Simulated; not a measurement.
Geometry relaxation, with input and output: Bi (part 1 of 2)

- system: Bi (2 atoms in the cell)
- method: DFT PBE+D3(BJ), scalar-relativistic, plane waves, PAW, no spin polarisation

The structure was made by a generator; it need not be a known phase.

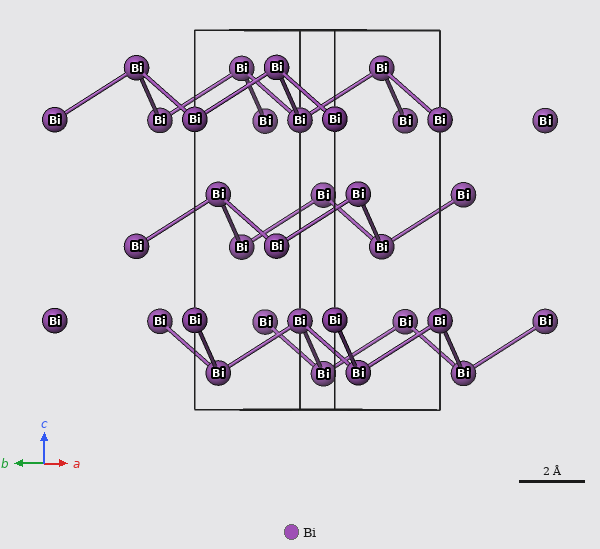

Fig. 1: The starting structure (ball-and-stick view of the cell 3 times as large as that of the calculation, set on its symmetry axes, repeated 2 × 2 × 1, seen at an oblique angle). Near neighbours in the crystal (not all of them lie inside the picture): Bi has 3 Bi at 3.07 Å.

Summary:

| quantity | value |
| --- | --- |
| outcome | converged |
| space group (tolerance 0.01 Å) | R-3m (166) |
| electrons treated | 30 |
| free energy | −24793.9980 eV |
| Fermi energy | 9.968 eV |
| gap on the k-point mesh | none (metallic) |
| pressure | 0.00 GPa |
| final volume | 69.16 Å³ |
| largest force (length of the vector) at the end | 0.001 eV/Å |
| final cell | a = 4.685 Å, b = 4.685 Å, c = 4.685 Å, α = 57.86°, β = 57.86°, γ = 57.86° |
| hardware | 8 threads of Intel Xeon (Emerald Rapids), 450 GiB of memory available, shared host |
| wall time | 12 s (CPU time 80 s) |
| peak memory | 0.7 GiB |

Remarks:

Spin–orbit coupling is left out, which matters for Bi.

The input:
```yaml
crystal:
  lattice:
    - [2.2636646443, 1.3069273917, 3.9284264981]
    - [-2.2636646443, 1.3069273917, 3.9284264981]
    - [0.0, -2.6138547835, 3.9284264981]
  atoms:
    - { symbol: Bi, position: [0.2353056439, 0.2353056439, 0.2353056439] }
    - { symbol: Bi, position: [0.7646943561, 0.7646943561, 0.7646943561] }
basis:
  ecutwfc: 420
kpoints:
  mp_grid: { grid: [12, 12, 12] }
hamiltonian:
  xc: pbe
  dispersion: d3bj
scf:
  occupations: { method: gaussian, width: 0.1 }
output:
  forces: true
  stress: true
  eigenvalues: true
  write_density: true
  write_potential: true
  elf: true
  volumetric_format: npy
relax:
  adjacent_minimum: "off"
  f_tol: 0.005
  max_steps: 80
  cell: { stress_tol: 0.05 }
```

Run as:
```bash
dft run input.yaml --threads 8 --pin off --max-ram 14336MiB --backend cpu --events-out ev --progress --plain --runs-dir out
```

Log:
```
Engine: dft, x86_64-unknown-linux-gnu
Pseudopotentials: kind: paw
Pseudopotential: Bi, paw, valence charge 15, recommended cutoff 420 eV (normal), Bi.paw
Functional definition: PBE
  parameter kappa = 0.804
  parameter beta = 0.06672455060314922
  exchange = pbe_x(kappa = kappa, mu = beta*pi^2/3)
  correlation = pbe_c(beta = beta)
Crystal: 2 atoms, lattice volume = 69.732 Å³
Basis set: ecut = 420 eV, 1333 PW (Γ), exchange–correlation on 64×64×64 points (8 copies of the dense FFT grid, shifted against one another)
Bands: 19, of which v1, the nominal top of the filled ones, is band 15 counted from 1 (14 counted from 0)
Symmetry: 12 space group operations
Space group: R-3m (ITA 166), of the structure as read, at distance tolerance 4.1e-5 Å
k-points: 189 of 1728
Non-local potential: Bi, projectors of the file, l = 0: 2, l = 1: 2, l = 2: 2, l = 3: 2
PAW form: soft (Blöchl's): semilocal exchange-correlation on the pseudo side does not see the compensation charge
PAW one-centre angular grid: Bi, 590 points (default); XC on 64 Gauss nodes
Initial density: superposition of atomic densities (neutral atoms: chi_scale 0, normalization atom), corrected by the library's trained network
Initial wavefunctions: pseudopotential atomic-orbital guess
Functional: x = pbe(κ = 0.804, μ = 0.2195149727645171), c = pbe(β = 0.06672455060314922)
SCF iter   1: F=—  HF=-24793.996275 eV  |F-HF|=—  |Δ(HF+E_count)|=         —  Δρ=1.41e-3  dr2=1.34e-3  ethr=1.77e-3  ⟨swp⟩=6.0  Hψ=17473  notcnv=0
preconditioner: auto → Kerker (q_TF=auto, 2.370 Å⁻¹)  [metal: Δε(μ)=0.096 eV  Ē_g=20.361 eV  σ=0.100 eV  W_gap=0.43  n_scr=14 (ndim 8)  ℏωp=24.4 eV  f_vac=0.002  D(μ)=0.23/eV (n_scr^D=0)]
SCF iter   2: F=—  HF=-24793.995351 eV  |F-HF|=—  |Δ(HF+E_count)|=   9.24e-4  Δρ=8.57e-4  dr2=4.22e-4  ethr=4.46e-6  ⟨swp⟩=2.3  Hψ=7985  notcnv=0
SCF iter   3: F=—  HF=-24793.995462 eV  |F-HF|=—  |Δ(HF+E_count)|=   1.11e-4  Δρ=2.74e-4  dr2=3.71e-5  ethr=1.41e-6  ⟨swp⟩=2.0  Hψ=6428  notcnv=0
SCF iter   4: F=—  HF=-24793.995461 eV  |F-HF|=—  |Δ(HF+E_count)|=   1.15e-6  Δρ=1.20e-4  dr2=9.82e-6  ethr=1.24e-7  ⟨swp⟩=3.0  Hψ=6776  notcnv=0
SCF iter   5: F=—  HF=-24793.995463 eV  |F-HF|=—  |Δ(HF+E_count)|=   2.56e-6  Δρ=3.21e-5  dr2=1.23e-6  ethr=3.27e-8  ⟨swp⟩=2.0  Hψ=6428  notcnv=0
SCF iter   6: F=-24793.995463 eV  HF=-24793.995463 eV  |F-HF|=2.00e-8  |Δ(HF+E_count)|=   1.37e-7  Δρ=8.69e-6  dr2=9.27e-8  ethr=3.33e-10  ⟨swp⟩=8.0  Hψ=25339  notcnv=0
SCF 1 converged in 6 iterations: F = -24793.995463 eV  dr2 = 9.27e-8
  greatest PAW one-centre occupation: 0.987 electrons in one spin orbital (limit 2), on the Bi atom at site 1 (counted from 0), in its partial waves of l = 2
relax step   1: F+E_penalty+E_count = -24793.99546328 eV  Δ(F+E_penalty+E_count) = +0.000e0 eV  max|allowed force component| = 1.152e-1 eV/Å  Δτ_max = 0.0000 Å  P = +0.039 GPa  Ω = 69.732 Å³  (6 SCF iters, dr2 threshold 1.00e-7 eV, accepted)
Crystal: 2 atoms, lattice volume = 69.651 Å³
Initial density: handed on by an earlier stage of this run
Initial wavefunctions: those handed on with the density
iter 1 solved again at ethr=7.58e-7 eV; its pass at ethr=3.10e-3 eV (dr2=2.27e-4 eV) is discarded
SCF iter   1: F=—  HF=-24793.997054 eV  |F-HF|=—  |Δ(HF+E_count)|=         —  Δρ=6.83e-4  dr2=2.60e-4  ethr=7.58e-7  ⟨swp⟩=3.0  Hψ=19960  notcnv=0
preconditioner: auto → Kerker (q_TF=auto, 2.371 Å⁻¹)  [metal: Δε(μ)=0.096 eV  Ē_g=20.350 eV  σ=0.100 eV  W_gap=0.48  n_scr=14 (ndim 8)  ℏωp=24.4 eV  f_vac=0.002  D(μ)=0.25/eV (n_scr^D=0)]
SCF iter   2: F=—  HF=-24793.997030 eV  |F-HF|=—  |Δ(HF+E_count)|=   2.38e-5  Δρ=4.22e-4  dr2=1.04e-4  ethr=7.58e-7  ⟨swp⟩=1.0  Hψ=3591  notcnv=0
SCF iter   3: F=—  HF=-24793.997017 eV  |F-HF|=—  |Δ(HF+E_count)|=   1.29e-5  Δρ=6.00e-5  dr2=3.73e-6  ethr=3.48e-7  ⟨swp⟩=3.0  Hψ=6441  notcnv=0
SCF iter   4: F=—  HF=-24793.997018 eV  |F-HF|=—  |Δ(HF+E_count)|=   3.77e-7  Δρ=1.78e-5  dr2=4.14e-7  ethr=1.24e-8  ⟨swp⟩=2.6  Hψ=4469  notcnv=0
SCF iter   5: F=-24793.997018 eV  HF=-24793.997018 eV  |F-HF|=3.61e-8  |Δ(HF+E_count)|=   1.65e-7  Δρ=6.41e-6  dr2=4.44e-8  ethr=6.67e-10  ⟨swp⟩=11.3  Hψ=28040  notcnv=0
SCF 2 converged in 5 iterations: F = -24793.997018 eV  dr2 = 4.44e-8
relax step   2: F+E_penalty+E_count = -24793.99701805 eV  Δ(F+E_penalty+E_count) = -1.555e-3 eV  max|allowed force component| = 3.655e-2 eV/Å  Δτ_max = 0.0196 Å  P = -0.275 GPa  Ω = 69.651 Å³  energy of the carried Pulay correction = +1.508e-5 eV  (5 SCF iters, dr2 threshold 2.00e-7 eV, accepted)
Crystal: 2 atoms, lattice volume = 69.362 Å³
iter 1 solved again at ethr=1.59e-7 eV; its pass at ethr=3.10e-3 eV (dr2=4.76e-5 eV) is discarded
SCF iter   1: F=—  HF=-24793.997760 eV  |F-HF|=—  |Δ(HF+E_count)|=         —  Δρ=1.19e-4  dr2=1.23e-5  ethr=1.59e-7  ⟨swp⟩=3.0  Hψ=23309  notcnv=0
preconditioner: auto → Kerker (q_TF=auto, 2.373 Å⁻¹)  [metal: Δε(μ)=0.100 eV  Ē_g=20.373 eV  σ=0.100 eV  W_gap=0.48  n_scr=14 (ndim 8)  ℏωp=24.4 eV  f_vac=0.001  D(μ)=0.24/eV (n_scr^D=0)]
SCF iter   2: F=—  HF=-24793.997761 eV  |F-HF|=—  |Δ(HF+E_count)|=   3.28e-7  Δρ=7.90e-5  dr2=6.29e-6  ethr=4.09e-8  ⟨swp⟩=1.0  Hψ=3591  notcnv=0
SCF iter   3: F=—  HF=-24793.997760 eV  |F-HF|=—  |Δ(HF+E_count)|=   7.95e-7  Δρ=1.46e-5  dr2=2.22e-7  ethr=2.10e-8  ⟨swp⟩=2.0  Hψ=4207  notcnv=0
SCF iter   4: F=-24793.997760 eV  HF=-24793.997760 eV  |F-HF|=1.37e-8  |Δ(HF+E_count)|=   7.02e-8  Δρ=4.37e-6  dr2=1.46e-8  ethr=6.67e-10  ⟨swp⟩=10.5  Hψ=26706  notcnv=0
SCF 3 converged in 4 iterations: F = -24793.997760 eV  dr2 = 1.46e-8
relax step   3: F+E_penalty+E_count = -24793.99776003 eV  Δ(F+E_penalty+E_count) = -7.420e-4 eV  max|allowed force component| = 1.775e-3 eV/Å  Δτ_max = 0.0015 Å  P = -0.060 GPa  Ω = 69.362 Å³  energy of the carried Pulay correction = +6.926e-5 eV  (4 SCF iters, dr2 threshold 2.00e-7 eV, accepted)
Crystal: 2 atoms, lattice volume = 69.172 Å³
iter 1 solved again at ethr=2.14e-7 eV; its pass at ethr=3.10e-3 eV (dr2=6.43e-5 eV) is discarded
SCF iter   1: F=—  HF=-24793.998039 eV  |F-HF|=—  |Δ(HF+E_count)|=         —  Δρ=1.30e-4  dr2=1.18e-5  ethr=2.14e-7  ⟨swp⟩=3.0  Hψ=23404  notcnv=0
preconditioner: auto → Kerker (q_TF=auto, 2.374 Å⁻¹)  [metal: Δε(μ)=0.105 eV  Ē_g=20.381 eV  σ=0.100 eV  W_gap=0.48  n_scr=14 (ndim 8)  ℏωp=24.5 eV  f_vac=0.001  D(μ)=0.23/eV (n_scr^D=0)]
SCF iter   2: F=—  HF=-24793.998040 eV  |F-HF|=—  |Δ(HF+E_count)|=   1.11e-6  Δρ=8.37e-5  dr2=6.07e-6  ethr=3.93e-8  ⟨swp⟩=1.0  Hψ=3591  notcnv=0
SCF iter   3: F=—  HF=-24793.998040 eV  |F-HF|=—  |Δ(HF+E_count)|=   2.43e-7  Δρ=1.37e-5  dr2=2.59e-7  ethr=2.02e-8  ⟨swp⟩=2.0  Hψ=4171  notcnv=0
SCF iter   4: F=-24793.998040 eV  HF=-24793.998040 eV  |F-HF|=8.66e-9  |Δ(HF+E_count)|=   1.55e-9  Δρ=4.27e-6  dr2=1.46e-8  ethr=3.13e-10  ⟨swp⟩=10.6  Hψ=26691  notcnv=0
SCF 4 converged in 4 iterations: F = -24793.998040 eV  dr2 = 1.46e-8
relax step   4: F+E_penalty+E_count = -24793.99804024 eV  Δ(F+E_penalty+E_count) = -2.802e-4 eV  max|allowed force component| = 7.409e-3 eV/Å  Δτ_max = 0.0015 Å  P = +0.027 GPa  Ω = 69.172 Å³  energy of the carried Pulay correction = +1.049e-4 eV  (4 SCF iters, dr2 threshold 9.39e-8 eV, accepted)
Crystal: 2 atoms, lattice volume = 69.163 Å³
iter 1 solved again at ethr=2.47e-8 eV; its pass at ethr=3.10e-3 eV (dr2=7.40e-6 eV) is discarded
SCF iter   1: F=—  HF=-24793.998053 eV  |F-HF|=—  |Δ(HF+E_count)|=         —  Δρ=6.78e-5  dr2=2.53e-6  ethr=2.47e-8  ⟨swp⟩=3.0  Hψ=22918  notcnv=0
preconditioner: auto → Kerker (q_TF=auto, 2.374 Å⁻¹)  [metal: Δε(μ)=0.107 eV  Ē_g=20.381 eV  σ=0.100 eV  W_gap=0.48  n_scr=14 (ndim 8)  ℏωp=24.5 eV  f_vac=0.001  D(μ)=0.23/eV (n_scr^D=0)]
SCF iter   2: F=—  HF=-24793.998068 eV  |F-HF|=—  |Δ(HF+E_count)|=   1.43e-5  Δρ=4.25e-5  dr2=1.13e-6  ethr=8.43e-9  ⟨swp⟩=1.0  Hψ=3591  notcnv=0
SCF iter   3: F=—  HF=-24793.998068 eV  |F-HF|=—  |Δ(HF+E_count)|=   9.93e-9  Δρ=6.85e-6  dr2=7.14e-8  ethr=3.78e-9  ⟨swp⟩=2.0  Hψ=5334  notcnv=0
SCF iter   4: F=—  HF=-24793.998068 eV  |F-HF|=—  |Δ(HF+E_count)|=   4.47e-9  Δρ=2.16e-6  dr2=4.70e-9  ethr=2.38e-10  ⟨swp⟩=2.0  Hψ=4490  notcnv=0
SCF iter   5: F=-24793.998068 eV  HF=-24793.998068 eV  |F-HF|=2.91e-10  |Δ(HF+E_count)|=   1.28e-9  Δρ=6.14e-7  dr2=3.81e-10  ethr=1.14e-11  ⟨swp⟩=8.6  Hψ=22117  notcnv=0
SCF 5 converged in 5 iterations: F = -24793.998068 eV  dr2 = 3.81e-10
relax step   5: F+E_penalty+E_count = -24793.99806758 eV  Δ(F+E_penalty+E_count) = -2.734e-5 eV  max|allowed force component| = 6.932e-4 eV/Å  Δτ_max = 0.0015 Å  P = -0.001 GPa  Ω = 69.163 Å³  energy of the carried Pulay correction = +1.066e-4 eV  (5 SCF iters, dr2 threshold 3.43e-9 eV, accepted)
Initial wavefunctions: pseudopotential atomic-orbital guess (no wavefunctions were taken with the density)
iter 1 solved again at ethr=1.69e-7 eV; its pass at ethr=3.10e-3 eV (dr2=5.08e-5 eV) is discarded
SCF iter   1: F=—  HF=-24793.997947 eV  |F-HF|=—  |Δ(HF+E_count)|=         —  Δρ=2.33e-5  dr2=3.15e-8  ethr=1.69e-7  ⟨swp⟩=3.9  Hψ=27989  notcnv=0
preconditioner: auto → Kerker (q_TF=auto, 2.374 Å⁻¹)  [metal: Δε(μ)=0.107 eV  Ē_g=20.382 eV  σ=0.100 eV  W_gap=0.48  n_scr=14 (ndim 8)  ℏωp=24.5 eV  f_vac=0.001  D(μ)=0.23/eV (n_scr^D=0)]
SCF iter   2: F=—  HF=-24793.997957 eV  |F-HF|=—  |Δ(HF+E_count)|=   9.31e-6  Δρ=1.19e-5  dr2=7.98e-9  ethr=1.05e-10  ⟨swp⟩=2.7  Hψ=6755  notcnv=0
SCF iter   3: F=—  HF=-24793.997958 eV  |F-HF|=—  |Δ(HF+E_count)|=   8.44e-7  Δρ=9.78e-7  dr2=1.37e-10  ethr=2.66e-11  ⟨swp⟩=2.3  Hψ=5233  notcnv=0
SCF iter   4: F=—  HF=-24793.997958 eV  |F-HF|=—  |Δ(HF+E_count)|=   2.96e-9  Δρ=1.78e-7  dr2=2.24e-11  ethr=1.00e-12  ⟨swp⟩=8.8  Hψ=22695  notcnv=0
SCF iter   5: F=-24793.997958 eV  HF=-24793.997958 eV  |F-HF|=2.18e-11  |Δ(HF+E_count)|=  2.04e-10  Δρ=4.83e-8  dr2=2.61e-12  ethr=1.00e-12  ⟨swp⟩=6.0  Hψ=16127  notcnv=0
SCF 6 converged in 5 iterations: F = -24793.997958 eV  dr2 = 2.61e-12
relax step   6: F+E_penalty+E_count = -24793.99795764 eV  Δ(F+E_penalty+E_count) = +1.099e-4 eV  max|allowed force component| = 6.964e-4 eV/Å  Δτ_max = 0.0000 Å  P = +0.000 GPa  Ω = 69.163 Å³  stress off target by 6.81e-3 GPa  SCF on the basis re-selected at this cell (its energy is not comparable with the rows above)  (5 SCF iters)
```

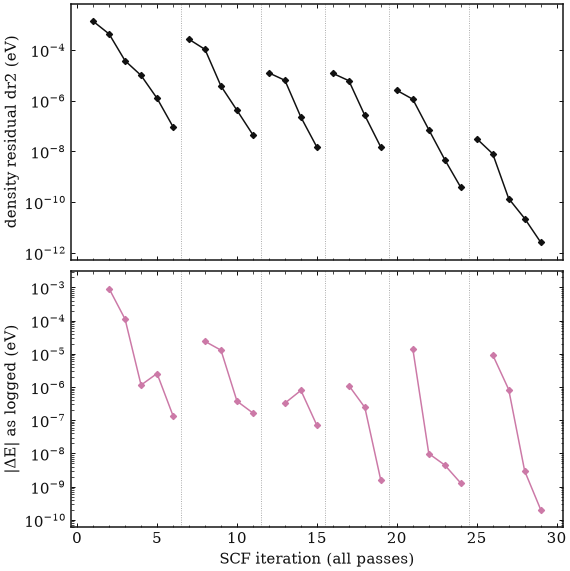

Fig. 2: Convergence of the self-consistent field: density residual dr2 and size of the energy change against the SCF iteration. The dotted lines part the SCF passes of the relaxation: geometry steps, rejected trials and re-solves on a re-selected basis. The 6 passes take 4 to 6 iterations each, 29 in all.
